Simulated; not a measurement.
Density-of-states calculation of GdCu (part 1 of 2)

System: GdCu (disordered cell, 18 atoms in the cell).
Method: DFT PBE, scalar-relativistic, plane waves, PAW, spin-polarised.

It belongs to a series of runs on one base structure; here: the glass on a finer mesh. Figures and captions count atoms from 1; the log counts them from 0 in places.

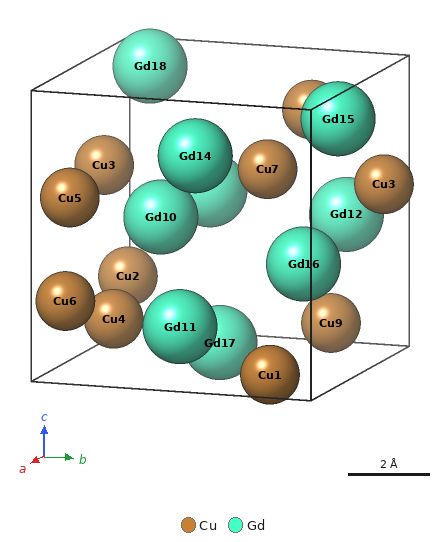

*The structure as given in the input (spheres-only view of the cell of the calculation, seen slightly off an axis; atoms are numbered from 1 in the order of the input). An atom can appear more than once, as a periodic image.*

**Results in brief**

```json
{"quantity": "outcome", "value": "converged"}
{"quantity": "electrons treated", "value": "333"}
{"quantity": "free energy", "value": "−143617.2039 eV"}
{"quantity": "Fermi energy", "value": "13.265 eV"}
{"quantity": "gap on the k-point mesh", "value": "none (metallic)"}
{"quantity": "net moment of the cell", "value": "66.12 μB"}
{"quantity": "integrated absolute moment", "value": "66.25 μB"}
{"quantity": "pressure", "value": "1.02 GPa"}
{"quantity": "largest force (length of the vector)", "value": "0.748 eV/Å"}
{"quantity": "hardware", "value": "8 threads of Arm Neoverse V1, 24 GiB of memory available, shared host"}
{"quantity": "wall time", "value": "78 s (CPU time 9.8 min)"}
{"quantity": "peak memory", "value": "4 GiB"}
```

**Notes**

The electronic state found may not be the lowest one.

**Input file**
```yaml
crystal:
  lattice:
    - [7.412893035, 0.0, 0.0]
    - [0.0, 7.412893035, 0.0]
    - [0.0, 0.0, 7.412893035]
  atoms:
    - { symbol: Cu, position: [0.87946026, 0.8110354194, 0.0546310233] }
    - { symbol: Cu, position: [0.30572075, 0.1015579546, 0.238455153] }
    - { symbol: Cu, position: [0.3212156236, 0.0221163029, 0.6185268728] }
    - { symbol: Cu, position: [0.6377164538, 0.1672940623, 0.1591937421] }
    - { symbol: Cu, position: [0.8324587514, 0.0793426723, 0.6064617035] }
    - { symbol: Cu, position: [0.9330189763, 0.0988631276, 0.270900256] }
    - { symbol: Cu, position: [0.4095343686, 0.6371180307, 0.6613405275] }
    - { symbol: Cu, position: [0.1308114312, 0.6976775038, 0.8179307662] }
    - { symbol: Cu, position: [0.2304419741, 0.8007309328, 0.1098844034] }
    - { symbol: Gd, position: [0.5576987948, 0.3079410233, 0.5030125946], spin: 7.67 }
    - { symbol: Gd, position: [0.8527673673, 0.4799545077, 0.1929686524], spin: 7.63 }
    - { symbol: Gd, position: [0.0745855073, 0.8011890228, 0.4537822852], spin: 7.61 }
    - { symbol: Gd, position: [0.124307196, 0.3310902414, 0.5166770835], spin: 7.73 }
    - { symbol: Gd, position: [0.8049386837, 0.5177743857, 0.7737905244], spin: 7.77 }
    - { symbol: Gd, position: [0.5567671641, 0.9408530175, 0.8823416252], spin: 7.59 }
    - { symbol: Gd, position: [0.5801436063, 0.8255869111, 0.3800246253], spin: 7.59 }
    - { symbol: Gd, position: [0.3715186957, 0.4535026597, 1.0462907508], spin: 7.66 }
    - { symbol: Gd, position: [0.061879302, 0.0948947495, 0.9146434374], spin: 7.67 }
basis:
  ecutwfc: 420
kpoints:
  mp_grid: { grid: [2, 2, 2] }
hamiltonian:
  xc: pbe
scf:
  occupations: { method: gaussian, width: 0.05 }
  lower_state_search: "off"
  n_extra_bands: 126
output:
  forces: true
  stress: true
  eigenvalues: true
  populations: true
  dos: { projected: true, de: 0.05 }
  bader: true
magnetization:
  spin_polarized: true
checkpoint:
  read: start.run
  write: ck
  compress: false
  write_wavefunctions: false
  write_every: 100000
```

Launch command:
```bash
dft run input.yaml --threads 8 --pin off --max-ram 14336MiB --backend cpu --events-out ev --progress --plain --runs-dir out
```

**Output**
```
Warning: checkpoint.read: spin seed differs: saved 4ca5bee522b8…, current 9e146c5fa86c…; the loaded state replaces the seed-built initial guess (but the starting_ns of a DFT+U solve that opens without the state's occupation matrices), so the run may converge into the producing seed's basin, or, where the symmetry group that follows from this deck's starting moments and starting_ns does not hold the saved magnetisation, lose that magnetisation at its first build. Where atoms have moved since the state was saved, this difference can also decide whether moments are moved with them. A self-consistent run of this deck without the state starts from its starting moments and, under a DFT+U term, its starting_ns
Gd: projections on atomic orbitals take those of the free atom [Kr 4d10] 4f7 5s2 5p6 5d1 6s2, of charge +0.00 (hamiltonian.pseudopotentials.projection_atoms); the dataset's partial waves leave at most 2.5e-4 of an orbital's norm unspanned inside its sphere
scf.n_extra_bands = 126 over 167 filled bands (N_el = 333.0): the run solves 293 bands
Engine: dft, aarch64-unknown-linux-gnu
Pseudopotentials: kind: paw
Pseudopotential: Cu, paw, valence charge 19, recommended cutoff 420 eV (normal), Cu.paw
Pseudopotential: Gd, paw, valence charge 18, recommended cutoff 420 eV (normal), Gd.paw
Functional definition: PBE
  parameter kappa = 0.804
  parameter beta = 0.06672455060314922
  exchange = pbe_x(kappa = kappa, mu = beta*pi^2/3)
  correlation = pbe_c(beta = beta)
Crystal: 18 atoms, lattice volume = 407.346 Å³
Basis set: ecut = 420 eV, 8025 PW (Γ), exchange–correlation on 100×100×100 points (8 copies of the dense FFT grid, shifted against one another)
Bands: 293, of which v1, the nominal top of the filled ones, is band 167 counted from 1 (166 counted from 0)
Symmetry: 1 space group operations
Space group: P1 (ITA 1), of the structure as read, at distance tolerance 7.4e-5 Å
Magnetic group: BNS 1.1 (UNI 1), of the structure as read, at distance tolerance 7.4e-5 Å
k-points: 8
Non-local potential: Cu, projectors of the file, l = 0: 3, l = 1: 2, l = 2: 3, l = 3: 1
Non-local potential: Gd, projectors of the file, l = 0: 3, l = 1: 2, l = 2: 2, l = 3: 3
PAW form: soft (Blöchl's): semilocal exchange-correlation on the pseudo side does not see the compensation charge
PAW one-centre angular grid: Cu, 590 points (default); XC on 64 Gauss nodes
PAW one-centre angular grid: Gd, 590 points (default); XC on 64 Gauss nodes
Initial density: read from a saved state, or passed on in memory by an earlier SCF of this step, an earlier step, the calling program or the single point that the run made first
Stability of the state it starts from, as read at its close in the collinear treatment: not read negative (Ritz values of 1 − χ₀K, real part plus size of imaginary part, from 0.99 to 1.2, by its mixing steps under no symmetry); its run was given moments
Starting moments: Σ|m| = 68.92 μB on 9 of 18 sites; this step starts from the density that it was given
Initial wavefunctions: pseudopotential atomic-orbital guess
Functional: x = pbe(κ = 0.804, μ = 0.2195149727645171), c = pbe(β = 0.06672455060314922)
iter 1 solved again at ethr=2.31e-4 eV; its pass at ethr=3.10e-3 eV (dr2=7.70e-1 eV) is discarded
SCF iter   1: F=—  HF=-143617.205559 eV  |F-HF|=—  |Δ(HF+E_count)|=         —  Δρ=7.34e-3 (↑4.95e-3 ↓7.34e-3)  dr2=7.68e-1  dr2_m=5.13e-2  M=65.269 μB ∫|m|=65.398 μB  β_m=0.30  ethr=2.31e-4  ⟨swp⟩=5.0  Hψ=22862  notcnv=0
preconditioner: auto → Kerker (q_TF=auto, 2.638 Å⁻¹)  [metal: Δε(μ)=0.016 eV  Ē_g=13.200 eV  σ=0.050 eV  W_gap=0.17  n_scr=122 (ndim 8)  ℏωp=28.7 eV  f_vac=0.000  D(μ)=20.82/eV (n_scr^D=178)]
spin=Collinear: Kerker preconditioning applied to the charge; magnetization (m = ρ↑ − ρ↓) channel mixes plain (no charge-response kernel on spin).
SCF iter   2: F=—  HF=-143617.184729 eV  |F-HF|=—  |Δ(HF+E_count)|=   2.08e-2  Δρ=4.09e-3 (↑4.09e-3 ↓3.99e-3)  dr2=3.17e-1  dr2_m=1.98e-2  M=65.654 μB ∫|m|=65.767 μB  β_m=0.37  ethr=2.31e-4  ⟨swp⟩=2.7  Hψ=7530  notcnv=0
SCF iter   3: F=—  HF=-143617.188212 eV  |F-HF|=—  |Δ(HF+E_count)|=   3.48e-3  Δρ=3.88e-3 (↑2.84e-3 ↓3.88e-3)  dr2=2.47e-1  dr2_m=1.44e-2  M=65.640 μB ∫|m|=65.744 μB  β_m=0.40  ethr=9.53e-5  ⟨swp⟩=2.5  Hψ=7389  notcnv=0  defer=392
SCF iter   4: F=—  HF=-143617.202104 eV  |F-HF|=—  |Δ(HF+E_count)|=   1.39e-2  Δρ=2.91e-3 (↑1.39e-3 ↓2.91e-3)  dr2=8.37e-2  dr2_m=6.65e-3  M=65.885 μB ∫|m|=65.980 μB  β_m=0.36  ethr=7.42e-5  ⟨swp⟩=2.7  Hψ=6611  notcnv=0  defer=392
SCF iter   5: F=—  HF=-143617.199973 eV  |F-HF|=—  |Δ(HF+E_count)|=   2.13e-3  Δρ=1.29e-3 (↑8.01e-4 ↓1.29e-3)  dr2=1.50e-2  dr2_m=1.90e-3  M=66.019 μB ∫|m|=66.112 μB  β_m=0.61  ethr=2.51e-5  ⟨swp⟩=2.0  Hψ=6816  notcnv=0  defer=782
SCF iter   6: F=—  HF=-143617.206124 eV  |F-HF|=—  |Δ(HF+E_count)|=   6.15e-3  Δρ=1.28e-3 (↑8.39e-4 ↓1.28e-3)  dr2=1.32e-2  dr2_m=8.41e-4  M=66.099 μB ∫|m|=66.196 μB  β_m=0.49  ethr=4.50e-6  ⟨swp⟩=2.0  Hψ=6603  notcnv=0  defer=782
SCF iter   7: F=—  HF=-143617.204728 eV  |F-HF|=—  |Δ(HF+E_count)|=   1.40e-3  Δρ=4.95e-4 (↑2.47e-4 ↓4.95e-4)  dr2=1.98e-3  dr2_m=2.32e-4  M=66.109 μB ∫|m|=66.207 μB  β_m=0.52  ethr=3.98e-6  ⟨swp⟩=2.0  Hψ=6213  notcnv=0  defer=784
SCF iter   8: F=—  HF=-143617.204859 eV  |F-HF|=—  |Δ(HF+E_count)|=   1.31e-4  Δρ=2.70e-4 (↑1.74e-4 ↓2.70e-4)  dr2=6.74e-4  dr2_m=6.75e-5  M=66.109 μB ∫|m|=66.208 μB  β_m=0.63  ethr=5.94e-7  ⟨swp⟩=2.0  Hψ=5459  notcnv=0  defer=784
SCF iter   9: F=—  HF=-143617.205069 eV  |F-HF|=—  |Δ(HF+E_count)|=   2.10e-4  Δρ=2.48e-4 (↑1.25e-4 ↓2.48e-4)  dr2=5.80e-4  dr2_m=3.89e-5  M=66.115 μB ∫|m|=66.214 μB  β_m=0.57  ethr=2.02e-7  ⟨swp⟩=2.0  Hψ=5640  notcnv=0  defer=784
SCF iter  10: F=—  HF=-143617.205038 eV  |F-HF|=—  |Δ(HF+E_count)|=   3.08e-5  Δρ=9.63e-5 (↑5.46e-5 ↓9.63e-5)  dr2=8.22e-5  dr2_m=6.49e-6  M=66.115 μB ∫|m|=66.215 μB  β_m=0.69  ethr=1.74e-7  ⟨swp⟩=2.1  Hψ=4953  notcnv=0  defer=784
SCF iter  11: F=—  HF=-143617.203893 eV  |F-HF|=—  |Δ(HF+E_count)|=   1.15e-3  Δρ=1.47e-4 (↑1.08e-4 ↓1.47e-4)  dr2=2.19e-4  dr2_m=7.65e-6  M=66.118 μB ∫|m|=66.218 μB  β_m=0.69  ethr=2.47e-8  ⟨swp⟩=2.0  Hψ=6378  notcnv=0  defer=850
SCF iter  12: F=—  HF=-143617.203874 eV  |F-HF|=—  |Δ(HF+E_count)|=   1.86e-5  Δρ=7.53e-5 (↑3.46e-5 ↓7.53e-5)  dr2=4.46e-5  dr2_m=3.21e-6  M=66.117 μB ∫|m|=66.217 μB  β_m=0.56  ethr=2.47e-8  ⟨swp⟩=2.0  Hψ=5956  notcnv=0  defer=850
SCF iter  13: F=—  HF=-143617.203873 eV  |F-HF|=—  |Δ(HF+E_count)|=   1.59e-6  Δρ=3.88e-5 (↑2.08e-5 ↓3.88e-5)  dr2=1.50e-5  dr2_m=9.54e-7  M=66.119 μB ∫|m|=66.220 μB  β_m=0.54  ethr=1.34e-8  ⟨swp⟩=2.0  Hψ=5548  notcnv=0  defer=850
SCF iter  14: F=—  HF=-143617.203873 eV  |F-HF|=—  |Δ(HF+E_count)|=   3.92e-7  Δρ=2.10e-5 (↑1.25e-5 ↓2.10e-5)  dr2=4.67e-6  dr2_m=2.99e-7  M=66.120 μB ∫|m|=66.220 μB  β_m=0.55  ethr=4.51e-9  ⟨swp⟩=1.9  Hψ=4480  notcnv=0  defer=850
SCF iter  15: F=—  HF=-143617.203873 eV  |F-HF|=—  |Δ(HF+E_count)|=   3.91e-7  Δρ=1.10e-5 (↑8.59e-6 ↓1.10e-5)  dr2=1.46e-6  dr2_m=9.42e-8  M=66.119 μB ∫|m|=66.220 μB  β_m=0.53  ethr=1.40e-9  ⟨swp⟩=2.0  Hψ=4889  notcnv=0  defer=850
SCF iter  16: F=—  HF=-143617.203874 eV  |F-HF|=—  |Δ(HF+E_count)|=   3.94e-7  Δρ=1.33e-5 (↑7.75e-6 ↓1.33e-5)  dr2=1.70e-6  dr2_m=1.00e-7  M=66.120 μB ∫|m|=66.220 μB  β_m=0.43  ethr=4.38e-10  ⟨swp⟩=2.0  Hψ=5926  notcnv=0  defer=850
SCF iter  17: F=—  HF=-143617.203874 eV  |F-HF|=—  |Δ(HF+E_count)|=   2.64e-8  Δρ=5.52e-6 (↑2.99e-6 ↓5.52e-6)  dr2=3.19e-7  dr2_m=2.70e-8  M=66.120 μB ∫|m|=66.220 μB  β_m=0.58  ethr=4.38e-10  ⟨swp⟩=2.0  Hψ=4973  notcnv=0  defer=850
SCF iter  18: F=—  HF=-143617.203874 eV  |F-HF|=—  |Δ(HF+E_count)|=   1.35e-7  Δρ=5.17e-6 (↑4.13e-6 ↓5.17e-6)  dr2=2.85e-7  dr2_m=9.01e-9  M=66.120 μB ∫|m|=66.220 μB  β_m=0.44  ethr=9.59e-11  ⟨swp⟩=2.0  Hψ=5347  notcnv=0  defer=850
SCF iter  19: F=-143617.203874 eV  HF=-143617.203874 eV  |F-HF|=3.53e-8  |Δ(HF+E_count)|=   2.48e-8  Δρ=2.46e-6 (↑1.21e-6 ↓2.46e-6)  dr2=5.15e-8  dr2_m=5.12e-9  M=66.120 μB ∫|m|=66.220 μB  ethr=3.00e-11  ⟨swp⟩=8.8  Hψ=24415  notcnv=0
SCF 1 converged in 19 iterations: F = -143617.203874 eV  dr2 = 5.15e-8
  greatest PAW one-centre occupation: 1.000 electrons in one spin orbital (limit 2), on the Cu atom at site 8 (counted from 0), in its partial waves of l = 0
```

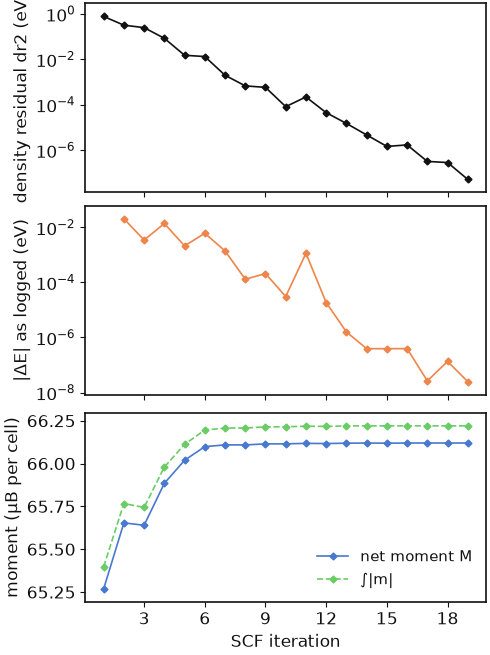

*Convergence of the self-consistent field: density residual dr2, size of the energy change and magnetic moment against the SCF iteration.*

The residual comes down, with one marked jump up, by a factor of about 2.5, at step 11. The net moment goes from 65.3 to 66.1 μB per cell.

```
SCF converged after 19 iterations
Magnetization: 66.1196 μB (199.5598 up, 133.4402 down)
Absolute magnetization: 66.2478 μB (∫|ρ↑−ρ↓|, with the PAW one-centre terms)
Spin contamination: 0.1909 ħ² per cell (⟨S²⟩ above its minimum at these occupations)
Per-site moments (μB) at R_I (Å): [(0.014936191193330475, 1.0869126377004), (0.0007650188253632575, 1.0265084395245792), (0.022227182163499136, 1.1096404248633236), (0.019881695213163568, 0.9878443905528214), (0.02760258655883455, 1.0728319586897714), (0.010858581409653551, 0.9878443905528214), (0.017279249082764705, 0.9949636759193714), (0.017498038033154126, 0.9945348287136432), (0.01377133336658754, 0.9945348287136432), (6.964826362132718, 1.1377877071913598), (7.025148951430258, 1.1002384918799313), (6.981716983092008, 1.130880525782326), (7.030361444043298, 1.1628204368979975), (7.038047444627914, 1.1461988190552697), (6.941926375442018, 1.1096404248633236), (6.966923852339943, 1.159420005212383), (6.986585200646577, 1.1624306420248662), (6.959263429844736, 1.1170430694013456)]
Free energy (F): -143617.203874 eV
Harris-Foulkes:  -143617.203874 eV  (|F-HF|=3.53e-8)
Internal energy: -143617.182692 eV  (E = F + TS)
E sigma→0 (E₀):  -143617.193283 eV
Entropy (-TS):   -0.021182 eV (-1.177 meV/atom)
Fermi energy:    13.264869 eV
--- Per-component energies (eV) ---
  E_band       = -4001.621485
  E_kinetic    = 6323.264695
  E_local      = -67105.366890  (includes V_loc(G=0)·N_el)
  E_nonlocal   = 6094.572356
  E_hartree    = 29485.919730
  E_xc         = -2902.110689
  E_vxc        = -3311.904036  (∫ρ·V_xc dr)
  E_paw        = -72996.681129  (= ΣΔE_a)
  E_vpaw       = -4974.013066  (= ΣTr[D̂ρ^β])
  E_aug_tail   = 0.002579  (compensation charges beyond the density's cutoff)
  E_ewald      = -42516.783344
  E_smearing   = -0.021182  (= −TS)
  E_closure    = 0.000000  (closes the sum)
  Σ components = -143617.203874   (vs F -143617.203874, Δ=0.00e0)
--- Forces (eV/Å), atoms counted from 1 ---
  atom   1  Cu    -0.03687217    -0.07462043     0.17986623
  atom   2  Cu    -0.01286523    -0.03883493     0.26690776
  atom   3  Cu    -0.12643313     0.03073388    -0.14739359
  atom   4  Cu    -0.11637696     0.18192611    -0.23920330
  atom   5  Cu    -0.02078337    -0.00218663    -0.01061741
  atom   6  Cu    -0.07361362    -0.11252909     0.02834726
  atom   7  Cu    -0.18071997    -0.14153307     0.12884330
  atom   8  Cu    -0.07570433    -0.04593251     0.28218831
  atom   9  Cu    -0.00255307     0.14408457     0.12445326
  atom  10  Gd    -0.00656724    -0.10393362    -0.10468365
  atom  11  Gd     0.66172122    -0.21180322     0.27839014
  atom  12  Gd     0.03122650    -0.13484673     0.12826211
  atom  13  Gd     0.04221337     0.24211623     0.17935806
  atom  14  Gd    -0.38649536     0.37673520    -0.17767666
  atom  15  Gd     0.01290776    -0.26969132     0.04992904
  atom  16  Gd     0.15520751     0.09496034    -0.47657996
  atom  17  Gd    -0.00327428    -0.04960225    -0.28699059
  atom  18  Gd     0.13899466     0.11495765    -0.20338848
  max |Σ_I F_I| component: 1.23e-5 eV/Å
--- Stress (GPa, compression-positive) ---
        0.534774       0.187559       1.467403
        0.187559       0.301860       0.176566
        1.467403       0.176566       2.212771
  P = ⅓ Tr σ = 1.0165 GPa (10.165 kbar)
--- Band table (eV; the first three rows and the last of 16) ---
  k-point 0 ↑: bands = ["-99.8845", "-99.8035", "-99.7878", "-99.6719", "-99.6251", "-99.6055", "-99.5673", "-99.5467", "-99.5199", "-57.3123", ... 83 levels left out ..., "8.6133", "8.6154", "8.6184", "8.6202", "8.6273", "8.6290", "8.6330", "8.6373", "8.6393", "8.6433", "8.6472", "8.6498", "8.6510", "8.6553", "8.6626", "8.6641", "8.6686", "8.6697", "8.6753", "8.6843", "8.6878", "8.6947", "8.6974", "8.7027", "8.7068", "8.7133", "8.7136", "8.7211", "8.7307",
      "8.7442", "8.7481", "8.7548", "8.7623", "8.7671", "8.7723", "8.7750", "8.7807", "8.7853", "8.7897", "8.7950", "8.7974", "8.8050", "8.8110", "8.8156", "8.9589", "9.0515", "9.2406", "9.3899", "9.4194", "9.4706", "9.4870", "9.5224", "9.5484", "9.5892", "9.6027", "9.6330", "9.6679", "9.6976", "9.7386", "9.7843", "9.8034", "9.8459", "9.8948", "9.9275", "9.9427", "10.0097", "10.0214", "10.0273", "10.0934",
      "10.1076", "10.1456", "10.1755", "10.2019", "10.2350", "10.2421", "10.2916", "10.3013", "10.3610", "10.3715", "10.3801", "10.4049", "10.4297", "10.4562", "10.5125", "10.5354", "10.6108", "10.6396", "10.6711", "10.6946", "10.7173", "10.7941", "10.8278", "10.8927", "11.0024", "11.1187", "11.2331", "11.7008", "11.8307", "11.8890", "12.2355", "12.3084", "12.3939", "12.4621", "12.7475", "12.9548", "13.2493", "13.4030", "13.5393", "13.6533",
      "13.7796", "13.9100", "14.0114", "14.1193", "14.2539", "14.3305", "14.4443", "14.6691", "14.7168", "14.7274", "14.9716", "15.0609", "15.2266", "15.4113", "15.4444", "15.5885", "15.7151", "15.7939", "15.8905", "16.0203", "16.3485", "16.4062", "16.5757", "16.7042", "16.9382", "17.1286", "17.3036", "17.3632", "17.6336", "17.6934", "17.8120", "18.0079", "18.1711", "18.2900", "18.4295", "18.4921", "18.5418", "18.7313", "18.8077", "19.0573",
      "19.1319", "19.7416", "19.8120", "20.0338", "20.3202", "20.3380", "20.7475", "21.0650", "21.3022", "21.3156", "21.6575", "21.6917", "21.9158", "22.1571", "22.2398", "22.4002", "22.5935", "22.8081", "22.9525", "23.1400", "23.2173", "23.6193", "23.7792", "23.8155", "23.9710", "24.0296", "24.4297", "24.5403", "24.6450", "24.7031", "24.8885", "25.0485", "25.0947", "25.3959", "25.4417", "25.5044", "25.9467", "26.0875", "26.1405", "26.2184",
      "26.5108", "26.6611", "26.7515", "26.8348", "26.9352", "27.2850", "27.4645", "27.5599", "27.6923", "27.8334", "28.0089"]
```
